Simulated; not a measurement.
## Density-of-states calculation, with input and output: Mg₇O₈ (part 1 of 2)

System: Mg₇O₈ (defect cell, 15 atoms in the cell).
Method: DFT with PBE, PAW plane waves, spin-polarised.

The structure is a cell with a generated defect. Figures and captions count atoms from 1; the log counts them from 0 in places.

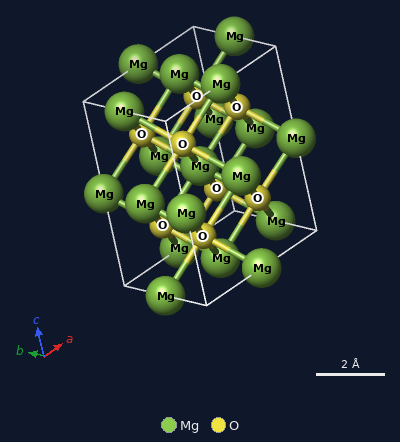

Fig. 1: The input geometry (ball-and-stick view of the cell of the calculation, seen slightly off an axis).

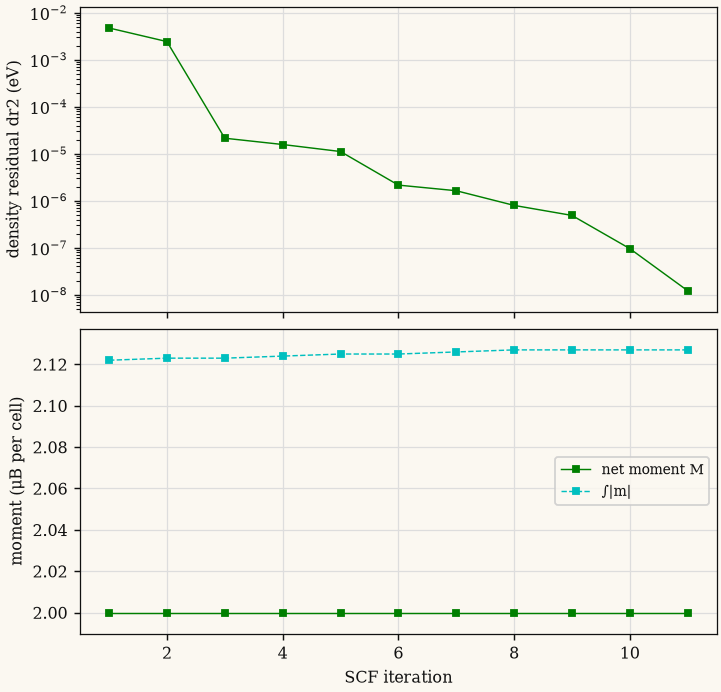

Fig. 2: Convergence of the self-consistent field: density residual dr2 and magnetic moment against the SCF iteration. The residual falls at every step. The net moment stays at 2.0 μB per cell.

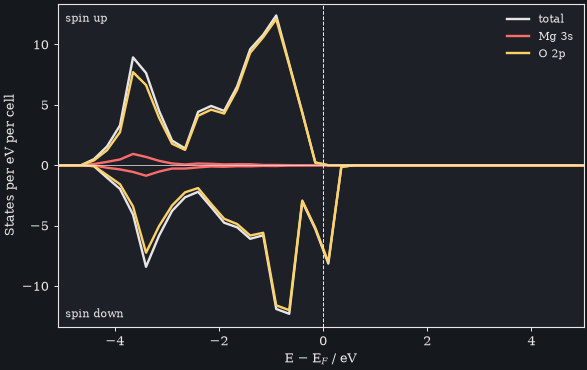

Fig. 3: Density of states (projected on Löwdin-orthogonalised atomic shells), with energies from the Fermi level. One spin channel is metallic and the other has a gap: a half-metal.

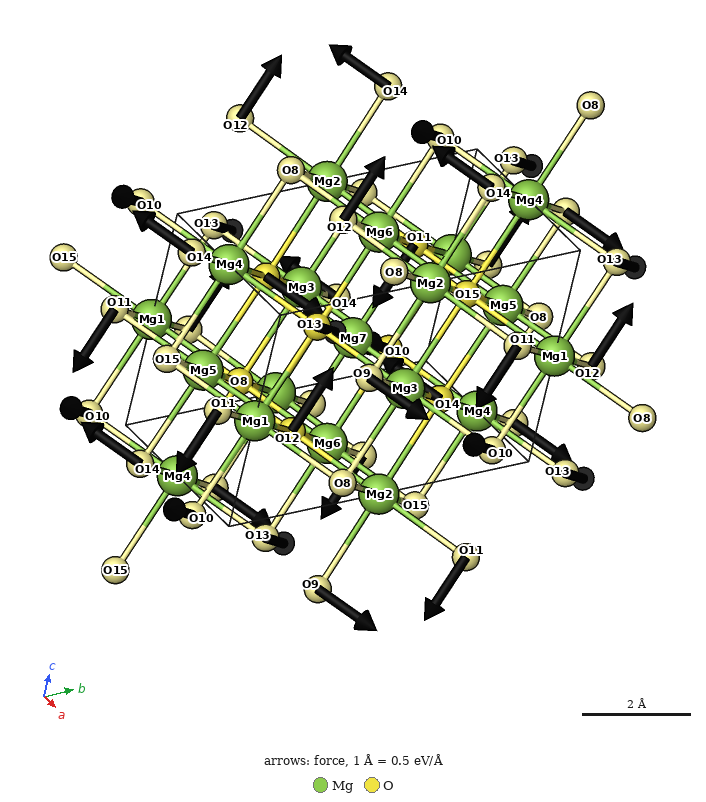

Fig. 4: Forces on the atoms as black arrows (ball-and-stick view of the cell of the calculation, seen slightly off an axis; neighbours outside the cell are drawn fainter; atoms are numbered from 1 in the order of the input). The largest act on O9, O10, O11, O12, O13, O14 (0.72 eV/Å). The geometry is not a stationary point of this energy.

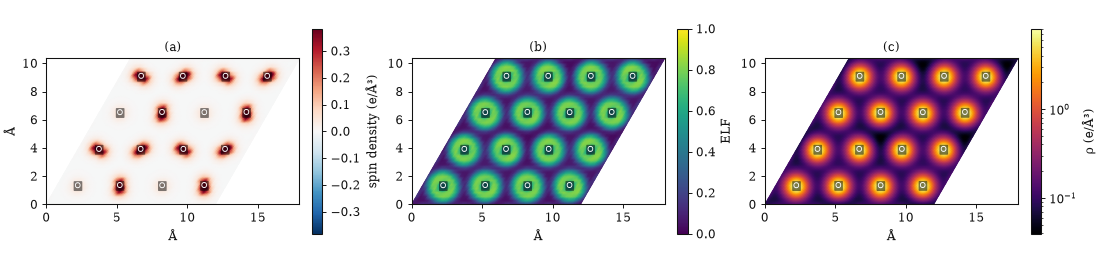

Fig. 5: (a) spin density; (b) electron localisation function; (c) valence pseudo-density on the plane of lattice vectors 2 and 3 of the input at fractional height 0.250 along vector 1, 2 × 2 cells, interpolated from points about 0.3 Å apart. The plane passes within 0.2 Å of O sites. The density in this plane falls to 0.043 e/Å³ at its lowest. The fields are smooth PAW fields, not the true ones close to the nuclei.

The input that produced these results follows, with the program's output.

**The input**
```yaml
crystal:
  lattice:
    - [0.0, 4.22983602, 4.22983602]
    - [4.22983602, 0.0, 4.22983602]
    - [4.22983602, 4.22983602, 0.0]
  atoms:
    - { symbol: Mg, position: [0.0, 0.0, 0.5] }
    - { symbol: Mg, position: [0.0, 0.5, 0.0] }
    - { symbol: Mg, position: [0.0, 0.5, 0.5] }
    - { symbol: Mg, position: [0.5, 0.0, 0.0] }
    - { symbol: Mg, position: [0.5, 0.0, 0.5] }
    - { symbol: Mg, position: [0.5, 0.5, 0.0] }
    - { symbol: Mg, position: [0.5, 0.5, 0.5] }
    - { symbol: O, position: [0.25, 0.25, 0.25] }
    - { symbol: O, position: [0.252883007, 0.252883007, 0.747116993], spin: 0.3333 }
    - { symbol: O, position: [0.252883007, 0.747116993, 0.252883007], spin: 0.3333 }
    - { symbol: O, position: [0.252883007, 0.747116993, 0.747116993], spin: 0.3333 }
    - { symbol: O, position: [0.747116993, 0.252883007, 0.252883007], spin: 0.3333 }
    - { symbol: O, position: [0.747116993, 0.252883007, 0.747116993], spin: 0.3333 }
    - { symbol: O, position: [0.747116993, 0.747116993, 0.252883007], spin: 0.3333 }
    - { symbol: O, position: [0.75, 0.75, 0.75] }
kpoints:
  mp_grid: { grid: [5, 5, 5], shift: [0, 0, 0] }
magnetization:
  spin_polarized: true
scf:
  occupations: { method: gaussian, width: 0.0352 }
  lower_state_search: "off"
  max_iter: 200
hamiltonian:
  pseudopotentials: { kind: paw }
  xc: pbe
basis:
  ecutwfc: 420
  fft_grid_basis: typed
output:
  forces: true
  stress: true
  eigenvalues: true
  bader: true
  populations: true
  elf: true
  write_potential: true
  volumetric_format: npy
  dos:
    e_range: [-12, 8]
    de: 0.05
    projected: { site_lists: { Mg: [Mg], O: [O] } }
checkpoint:
  read: saved_state
```

Run as:
```bash
dft run input.yaml --threads 2 --pin off --max-ram 5120MiB --backend cpu --events-out ev --progress --plain --runs-dir out
```

**Output**
```
Warning: checkpoint.read: basis.xc_grid differs: saved 1, current 2 (points along each axis for each point of the dense box; where the key is left out runs that use forces, runs that use the stress, dielectric runs by a finite field, finite-displacement phonons, runs of phonons.displacement_patterns under a GGA or a meta-GGA, phonons by method: dfpt, dielectric runs by the response, runs on support functions, runs on PAW files under a meta-GGA or a hybrid on one, runs at kind: all_electron or under a hybrid on a GGA, runs under a text's formulas of a gradient, and runs on PAW files that evaluate rPW86 or Becke's exchange or LYP's correlation can take a finer level, which can go by the root key accuracy; a number is taken as typed: the saved number, typed, holds this deck to the state's level, where the deck is accepted there); the SCF iterates at this deck's level from the saved density; a trajectory continued from that state goes on on another energy surface; basis.xc_grid: 1, typed and accepted, keeps it on the saved one
Engine: dft, x86_64-unknown-linux-gnu
Pseudopotentials: kind: paw
Pseudopotential: Mg, paw, valence charge 10, recommended cutoff 420 eV (normal), Mg.paw
Pseudopotential: O, paw, valence charge 6, recommended cutoff 420 eV (normal), O.paw
Functional definition: PBE
  parameter kappa = 0.804
  parameter beta = 0.06672455060314922
  exchange = pbe_x(kappa = kappa, mu = beta*pi^2/3)
  correlation = pbe_c(beta = beta)
Crystal: 15 atoms, lattice volume = 151.356 Å³
Basis set: ecut = 420 eV, 2891 PW (Γ), exchange–correlation on 80×80×80 points (8 copies of the dense FFT grid, shifted against one another)
Bands: 75, of which v1, the nominal top of the filled ones, is band 59 counted from 1 (58 counted from 0)
Symmetry: 48 space group operations
Space group: Fm-3m (ITA 225), of the structure as read, at distance tolerance 5.3e-5 Å
Magnetic group: BNS 225.116 (UNI 1618), of the structure as read, at distance tolerance 5.3e-5 Å
k-points: 10 of 125
Non-local potential: Mg, projectors of the file, l = 0: 3, l = 1: 2, l = 2: 1
Non-local potential: O, projectors of the file, l = 0: 2, l = 1: 2, l = 2: 1
PAW form: soft (Blöchl's): semilocal exchange-correlation on the pseudo side does not see the compensation charge
PAW one-centre angular grid: Mg, 110 points (default); XC on 64 Gauss nodes
PAW one-centre angular grid: O, 110 points (default); XC on 64 Gauss nodes
Initial density: read from a saved state, or passed on in memory by an earlier SCF of this step, an earlier step, the calling program or the single point that the run made first
Starting moments: Σ|m| = 1.9998 μB on 6 of 15 sites; this step starts from the density that it was given
Initial wavefunctions: pseudopotential atomic-orbital guess
Functional: x = pbe(κ = 0.804, μ = 0.2195149727645171), c = pbe(β = 0.06672455060314922)
iter 1 solved again at ethr=4.09e-6 eV; its pass at ethr=3.10e-3 eV (dr2=4.83e-3 eV) is discarded
```

The run behind this (15 atoms in its input) took 60 s of wall time on 2 threads of AMD EPYC 7R43 (Zen 3), with a peak memory of 0.65 GiB. The host was shared, and the program was a development build.
